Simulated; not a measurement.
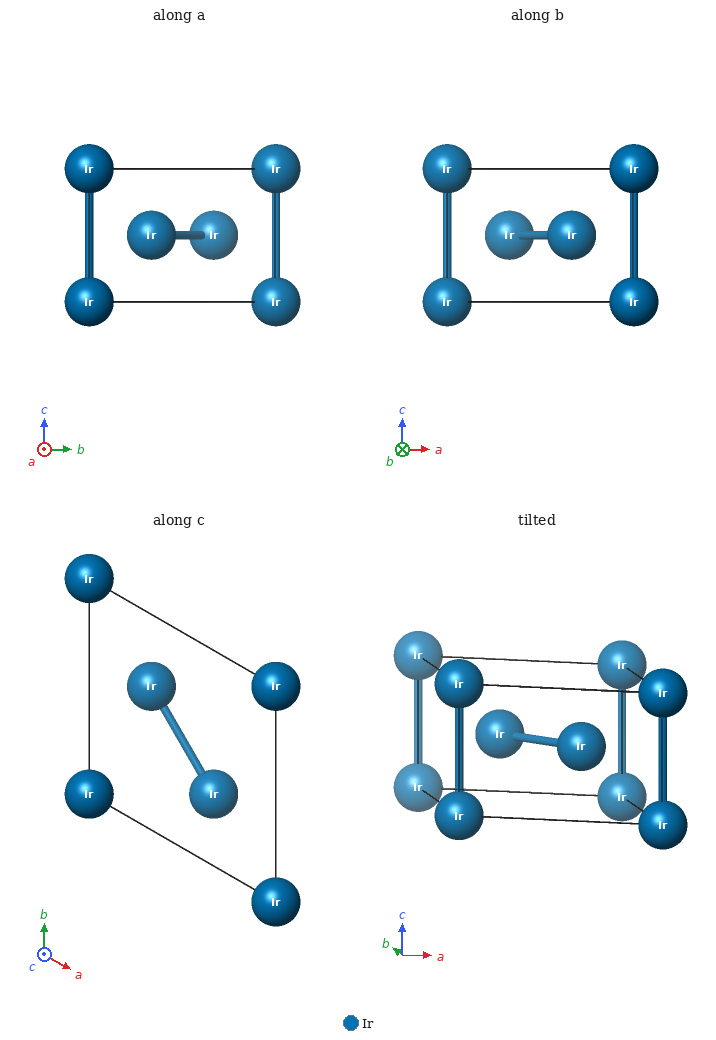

The image is a ball-and-stick drawing of a crystal, viewed along the a axis, along the b axis, along the c axis and slightly off an axis. Lines trace the edges of the conventional unit cell.

Lattice parameters: a = 4.379 Å, b = 4.379 Å, c = 2.702 Å, α = 90.00°, β = 90.00°, γ = 120.00°. Put a along x and b in the xy plane.

Q: Transcribe the picture into a POSCAR file.

A:
```
Ir
1.0
     4.379    0.000    0.000
    -2.189    3.792    0.000
     0.000    0.000    2.702
Ir
3
Direct
  0.0000 0.0000 0.0000
  0.3333 0.6667 0.5000
  0.6667 0.3333 0.5000
```

The cell started as a structure type filled with this element by a generator (whether the element takes this form wasn't checked). Earlier steps of the study may have refined or changed the cell and positions. A calculation with the program used it as input.

Run time: a run of the PBE equation of state behind this (3 atoms in its input) needed 13 s of wall time on 2 threads of Arm Neoverse V2, with a peak memory of 0.4 GiB. The host was shared with other jobs. The program was a development build.
